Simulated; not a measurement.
## Cd: geometry relaxation (part 1 of 2)

Cd (P6₃/mmc, 4 atoms in the cell), computed with DFT PBE, scalar-relativistic, plane waves, PAW, no spin polarisation.

The structure was built on a prototype by a generator; it need not be a known phase. It belongs to a series of runs on one base structure; here: stacking ABAC. Figures and captions count atoms from 1; the log counts them from 0 in places.

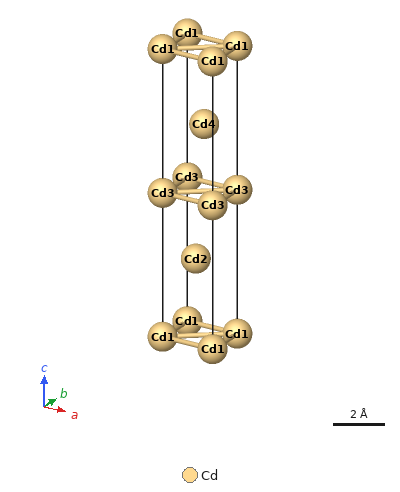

Figure 1. The starting structure (ball-and-stick view of the cell of the calculation, seen slightly off an axis; atoms are numbered from 1 in the order of the input). Near neighbours in the crystal (not all of them lie inside the picture): Cd has 6 Cd at 3.01 Å.

Summary

| quantity | value |
| --- | --- |
| outcome | converged |
| space group (tolerance 0.01 Å) | P6₃/mmc (194) |
| electrons treated | 80 |
| free energy | −33017.8018 eV |
| Fermi energy | 13.593 eV |
| gap on the k-point mesh | none (metallic) |
| pressure | −0.02 GPa |
| final volume | 91.99 Å³ |
| largest force (length of the vector) at the end | under 0.001 eV/Å |
| final cell | a = 3.029 Å, b = 3.029 Å, c = 11.574 Å, α = 90.00°, β = 90.00°, γ = 120.00° |
| hardware | 1 thread of Arm Neoverse V1, 24 GiB of memory available, shared host |
| wall time | 99 s |
| peak memory | 0.58 GiB |

Input file
```yaml
crystal:
  lattice:
    - [3.013784072, 0.0, 0.0]
    - [-1.506892036, 2.6100135678, 0.0]
    - [0.0, 0.0, 11.6618570296]
  atoms:
    - { symbol: Cd, position: [0.0, 0.0, 0.0] }
    - { symbol: Cd, position: [0.3333333333, 0.6666666667, 0.25] }
    - { symbol: Cd, position: [0.0, 0.0, 0.5] }
    - { symbol: Cd, position: [0.6666666667, 0.3333333333, 0.75] }
basis:
  ecutwfc: 420
kpoints:
  mp_grid: { grid: [18, 18, 4] }
hamiltonian:
  xc: pbe
scf:
  occupations: { method: gaussian, width: 0.1 }
output:
  forces: true
  stress: true
  eigenvalues: true
  populations: true
relax:
  adjacent_minimum: "off"
  f_tol: 0.01
  max_steps: 45
  cell: { stress_tol: 0.05 }
```

Command:
```bash
dft run input.yaml --threads 1 --pin off --max-ram 2560MiB --backend cpu --events-out ev --progress --plain --runs-dir out
```

The program's output
```
Engine: dft, aarch64-unknown-linux-gnu
Pseudopotentials: kind: paw
Pseudopotential: Cd, paw, valence charge 20, recommended cutoff 420 eV (normal), Cd.paw
Functional definition: PBE
  parameter kappa = 0.804
  parameter beta = 0.06672455060314922
  exchange = pbe_x(kappa = kappa, mu = beta*pi^2/3)
  correlation = pbe_c(beta = beta)
Crystal: 4 atoms, lattice volume = 91.732 Å³
Basis set: ecut = 420 eV, 1719 PW (Γ), exchange–correlation on 48×48×160 points (8 copies of the dense FFT grid, shifted against one another)
Bands: 48, of which v1, the nominal top of the filled ones, is band 40 counted from 1 (39 counted from 0)
Symmetry: 24 space group operations
Space group: P63/mmc (ITA 194), of the structure as read, at distance tolerance 4.5e-5 Å
k-points: 111 of 1296
Non-local potential: Cd, projectors of the file, l = 0: 3, l = 1: 2, l = 2: 2, l = 3: 1
PAW form: soft (Blöchl's): semilocal exchange-correlation on the pseudo side does not see the compensation charge
PAW one-centre angular grid: Cd, 590 points (default); XC on 64 Gauss nodes
Initial density: superposition of atomic densities (neutral atoms: chi_scale 0, normalization atom), corrected by the library's trained network
Initial wavefunctions: pseudopotential atomic-orbital guess
Functional: x = pbe(κ = 0.804, μ = 0.2195149727645171), c = pbe(β = 0.06672455060314922)
SCF iter   1: F=—  HF=-33017.800160 eV  |F-HF|=—  |Δ(HF+E_count)|=         —  Δρ=9.01e-4  dr2=8.67e-4  ethr=1.77e-3  ⟨swp⟩=6.6  Hψ=18481  notcnv=0  defer=55
preconditioner: auto → Kerker (q_TF=auto, 2.667 Å⁻¹)  [metal: Δε(μ)=0.004 eV  Ē_g=12.930 eV  σ=0.100 eV  W_gap=0.02  n_scr=38 (ndim 8)  ℏωp=26.9 eV  f_vac=0.000  D(μ)=1.24/eV (n_scr^D=4)]
SCF iter   2: F=—  HF=-33017.801012 eV  |F-HF|=—  |Δ(HF+E_count)|=   8.52e-4  Δρ=6.02e-4  dr2=4.29e-4  ethr=1.08e-6  ⟨swp⟩=2.2  Hψ=8774  notcnv=0  defer=72
SCF iter   3: F=—  HF=-33017.801031 eV  |F-HF|=—  |Δ(HF+E_count)|=   1.92e-5  Δρ=1.26e-4  dr2=2.08e-5  ethr=5.37e-7  ⟨swp⟩=2.0  Hψ=5496  notcnv=0  defer=72
SCF iter   4: F=—  HF=-33017.801054 eV  |F-HF|=—  |Δ(HF+E_count)|=   2.28e-5  Δρ=4.50e-5  dr2=1.70e-6  ethr=2.60e-8  ⟨swp⟩=2.0  Hψ=5608  notcnv=0  defer=72
SCF iter   5: F=—  HF=-33017.801055 eV  |F-HF|=—  |Δ(HF+E_count)|=   1.12e-6  Δρ=1.36e-5  dr2=1.72e-7  ethr=2.13e-9  ⟨swp⟩=2.0  Hψ=7706  notcnv=0  defer=72
SCF iter   6: F=-33017.801055 eV  HF=-33017.801055 eV  |F-HF|=1.30e-8  |Δ(HF+E_count)|=   3.56e-8  Δρ=4.64e-6  dr2=2.17e-8  ethr=1.25e-10  ⟨swp⟩=8.4  Hψ=19757  notcnv=0
SCF 1 converged in 6 iterations: F = -33017.801055 eV  dr2 = 2.17e-8
  greatest PAW one-centre occupation: 1.000 electrons in one spin orbital (limit 2), on the Cd atom at site 3 (counted from 0), in its partial waves of l = 0
relax step   1: F+E_penalty+E_count = -33017.80105543 eV  Δ(F+E_penalty+E_count) = +0.000e0 eV  max|allowed force component| = 1.989e-16 eV/Å  Δτ_max = 0.0000 Å  P = +0.185 GPa  Ω = 91.732 Å³  (6 SCF iters, dr2 threshold 1.00e-7 eV, accepted)
Crystal: 4 atoms, lattice volume = 92.113 Å³
Basis set: ecut = 420 eV, 1767 PW (Γ), exchange–correlation on 48×48×160 points (8 copies of the dense FFT grid, shifted against one another)
Initial density: handed on by an earlier stage of this run
Initial wavefunctions: those handed on with the density
iter 1 solved again at ethr=4.12e-8 eV; its pass at ethr=3.10e-3 eV (dr2=3.30e-5 eV) is discarded
SCF iter   1: F=—  HF=-33017.801322 eV  |F-HF|=—  |Δ(HF+E_count)|=         —  Δρ=2.60e-4  dr2=6.72e-5  ethr=4.12e-8  ⟨swp⟩=3.0  Hψ=22774  notcnv=0
eigensolver tolerance schedule calibrated: the retry pair's looser diagonalisation under-reported the residual by θ = 0.51 (0.10/decade); ethr = c·dr2/N_el runs at the constant in force after the calibration composes with the one it found (an armed cap, an earlier calibration), c = 9.2e-2
preconditioner: auto → Kerker (q_TF=auto, 2.665 Å⁻¹)  [metal: Δε(μ)=0.012 eV  Ē_g=12.913 eV  σ=0.100 eV  W_gap=0.07  n_scr=38 (ndim 8)  ℏωp=26.8 eV  f_vac=0.000  D(μ)=1.26/eV (n_scr^D=4)]
SCF iter   2: F=—  HF=-33017.801299 eV  |F-HF|=—  |Δ(HF+E_count)|=   2.34e-5  Δρ=1.21e-4  dr2=1.62e-5  ethr=4.12e-8  ⟨swp⟩=2.0  Hψ=7548  notcnv=0
SCF iter   3: F=—  HF=-33017.801295 eV  |F-HF|=—  |Δ(HF+E_count)|=   3.47e-6  Δρ=4.54e-5  dr2=2.12e-6  ethr=1.85e-8  ⟨swp⟩=2.4  Hψ=6907  notcnv=0
SCF iter   4: F=-33017.801295 eV  HF=-33017.801295 eV  |F-HF|=3.34e-8  |Δ(HF+E_count)|=   4.20e-8  Δρ=1.19e-5  dr2=1.16e-7  ethr=2.06e-10  ⟨swp⟩=3.3  Hψ=18899  notcnv=0
SCF 2 converged in 4 iterations: F = -33017.801295 eV  dr2 = 1.16e-7
relax step   2: F+E_penalty+E_count = -33017.80129541 eV  Δ(F+E_penalty+E_count) = -2.400e-4 eV  max|allowed force component| = 7.633e-17 eV/Å  Δτ_max = 0.0000 Å  P = -0.010 GPa  Ω = 92.113 Å³  energy of the carried Pulay correction = -1.470e-4 eV  (4 SCF iters, dr2 threshold 1.80e-7 eV, accepted)
Crystal: 4 atoms, lattice volume = 92.134 Å³
iter 1 solved again at ethr=2.70e-8 eV; its pass at ethr=3.10e-3 eV (dr2=2.16e-5 eV) is discarded
SCF iter   1: F=—  HF=-33017.801442 eV  |F-HF|=—  |Δ(HF+E_count)|=         —  Δρ=9.70e-5  dr2=1.04e-5  ethr=2.70e-8  ⟨swp⟩=2.1  Hψ=21646  notcnv=0
preconditioner: auto → Kerker (q_TF=auto, 2.665 Å⁻¹)  [metal: Δε(μ)=0.032 eV  Ē_g=12.904 eV  σ=0.100 eV  W_gap=0.18  n_scr=38 (ndim 8)  ℏωp=26.8 eV  f_vac=0.000  D(μ)=1.27/eV (n_scr^D=4)]
SCF iter   2: F=—  HF=-33017.801435 eV  |F-HF|=—  |Δ(HF+E_count)|=   7.08e-6  Δρ=6.06e-5  dr2=4.32e-6  ethr=1.30e-8  ⟨swp⟩=1.0  Hψ=5328  notcnv=0
SCF iter   3: F=—  HF=-33017.801435 eV  |F-HF|=—  |Δ(HF+E_count)|=   4.02e-7  Δρ=2.30e-5  dr2=6.29e-7  ethr=5.41e-9  ⟨swp⟩=1.0  Hψ=5328  notcnv=0
SCF iter   4: F=—  HF=-33017.801435 eV  |F-HF|=—  |Δ(HF+E_count)|=   1.20e-7  Δρ=5.74e-6  dr2=4.33e-8  ethr=7.86e-10  ⟨swp⟩=2.0  Hψ=7699  notcnv=0
SCF iter   5: F=-33017.801435 eV  HF=-33017.801435 eV  |F-HF|=3.64e-11  |Δ(HF+E_count)|=   1.35e-8  Δρ=1.22e-6  dr2=1.15e-9  ethr=4.37e-11  ⟨swp⟩=4.7  Hψ=16337  notcnv=0
SCF 3 converged in 5 iterations: F = -33017.801435 eV  dr2 = 1.15e-9
relax step   3: F+E_penalty+E_count = -33017.80143465 eV  Δ(F+E_penalty+E_count) = -1.392e-4 eV  max|allowed force component| = 8.327e-17 eV/Å  Δτ_max = 0.0000 Å  P = -0.038 GPa  Ω = 92.134 Å³  energy of the carried Pulay correction = -1.550e-4 eV  (5 SCF iters, dr2 threshold 3.50e-8 eV, accepted)
Crystal: 4 atoms, lattice volume = 91.994 Å³
Basis set: ecut = 420 eV, 1791 PW (Γ), exchange–correlation on 48×48×160 points (8 copies of the dense FFT grid, shifted against one another)
iter 1 solved again at ethr=6.21e-8 eV; its pass at ethr=3.10e-3 eV (dr2=4.97e-5 eV) is discarded
SCF iter   1: F=—  HF=-33017.801674 eV  |F-HF|=—  |Δ(HF+E_count)|=         —  Δρ=1.86e-4  dr2=4.02e-5  ethr=6.21e-8  ⟨swp⟩=2.8  Hψ=25970  notcnv=0
preconditioner: auto → Kerker (q_TF=auto, 2.666 Å⁻¹)  [metal: Δε(μ)=0.003 eV  Ē_g=12.901 eV  σ=0.100 eV  W_gap=0.02  n_scr=38 (ndim 8)  ℏωp=26.8 eV  f_vac=0.000  D(μ)=1.28/eV (n_scr^D=4)]
SCF iter   2: F=—  HF=-33017.801683 eV  |F-HF|=—  |Δ(HF+E_count)|=   8.43e-6  Δρ=1.28e-4  dr2=2.06e-5  ethr=5.03e-8  ⟨swp⟩=1.0  Hψ=5328  notcnv=0
SCF iter   3: F=—  HF=-33017.801700 eV  |F-HF|=—  |Δ(HF+E_count)|=   1.70e-5  Δρ=2.69e-5  dr2=1.08e-6  ethr=2.57e-8  ⟨swp⟩=1.4  Hψ=5401  notcnv=0
SCF iter   4: F=—  HF=-33017.801700 eV  |F-HF|=—  |Δ(HF+E_count)|=   1.56e-7  Δρ=8.40e-6  dr2=7.80e-8  ethr=1.35e-9  ⟨swp⟩=2.3  Hψ=8081  notcnv=0
SCF iter   5: F=-33017.801700 eV  HF=-33017.801700 eV  |F-HF|=4.37e-11  |Δ(HF+E_count)|=   1.75e-8  Δρ=2.61e-6  dr2=3.12e-9  ethr=4.06e-11  ⟨swp⟩=4.4  Hψ=16883  notcnv=0
SCF 4 converged in 5 iterations: F = -33017.801700 eV  dr2 = 3.12e-9
relax step   4: F+E_penalty+E_count = -33017.80169951 eV  Δ(F+E_penalty+E_count) = -2.649e-4 eV  max|allowed force component| = 2.937e-16 eV/Å  Δτ_max = 0.0000 Å  P = -0.023 GPa  Ω = 91.994 Å³  energy of the carried Pulay correction = -1.011e-4 eV  (5 SCF iters, dr2 threshold 3.24e-8 eV, accepted)
Initial wavefunctions: pseudopotential atomic-orbital guess (no wavefunctions were taken with the density)
iter 1 solved again at ethr=3.83e-9 eV; its pass at ethr=3.10e-3 eV (dr2=3.06e-6 eV) is discarded
SCF iter   1: F=—  HF=-33017.801798 eV  |F-HF|=—  |Δ(HF+E_count)|=         —  Δρ=2.15e-5  dr2=6.78e-8  ethr=3.83e-9  ⟨swp⟩=3.6  Hψ=32229  notcnv=0
preconditioner: auto → Kerker (q_TF=auto, 2.666 Å⁻¹)  [metal: Δε(μ)=0.003 eV  Ē_g=12.900 eV  σ=0.100 eV  W_gap=0.02  n_scr=38 (ndim 8)  ℏωp=26.8 eV  f_vac=0.000  D(μ)=1.28/eV (n_scr^D=4)]
SCF iter   2: F=—  HF=-33017.801799 eV  |F-HF|=—  |Δ(HF+E_count)|=   6.80e-7  Δρ=1.16e-5  dr2=2.00e-8  ethr=8.48e-11  ⟨swp⟩=2.4  Hψ=8454  notcnv=0
SCF iter   3: F=—  HF=-33017.801799 eV  |F-HF|=—  |Δ(HF+E_count)|=   4.71e-8  Δρ=6.13e-7  dr2=1.42e-10  ethr=2.50e-11  ⟨swp⟩=2.1  Hψ=8117  notcnv=0
SCF iter   4: F=-33017.801799 eV  HF=-33017.801799 eV  |F-HF|=2.18e-11  |Δ(HF+E_count)|=  1.24e-10  Δρ=2.23e-7  dr2=3.04e-11  ethr=1.00e-12  ⟨swp⟩=5.6  Hψ=18787  notcnv=0
SCF 5 converged in 4 iterations: F = -33017.801799 eV  dr2 = 3.04e-11
relax step   5: F+E_penalty+E_count = -33017.80179914 eV  Δ(F+E_penalty+E_count) = -9.963e-5 eV  max|allowed force component| = 2.776e-16 eV/Å  Δτ_max = 0.0000 Å  P = -0.024 GPa  Ω = 91.994 Å³  stress off target by 3.60e-2 GPa  SCF on the basis re-selected at this cell (its energy is not comparable with the rows above)  (4 SCF iters)
```

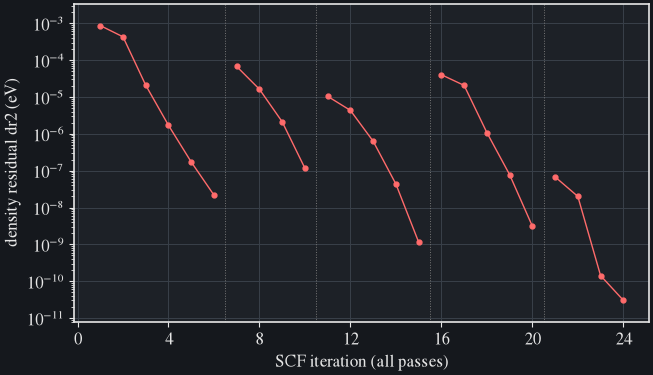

Figure 2. Convergence of the self-consistent field: density residual dr2 against the SCF iteration. The dotted lines part the SCF passes of the relaxation: geometry steps, rejected trials and re-solves on a re-selected basis. The 5 passes take 4 to 6 iterations each, 24 in all.

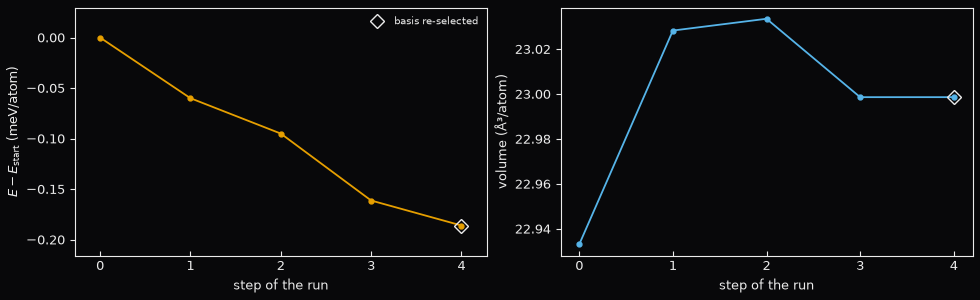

Figure 3. Progress of the relaxation, step by step (the first geometry is step 0 here and step 1 in the log).
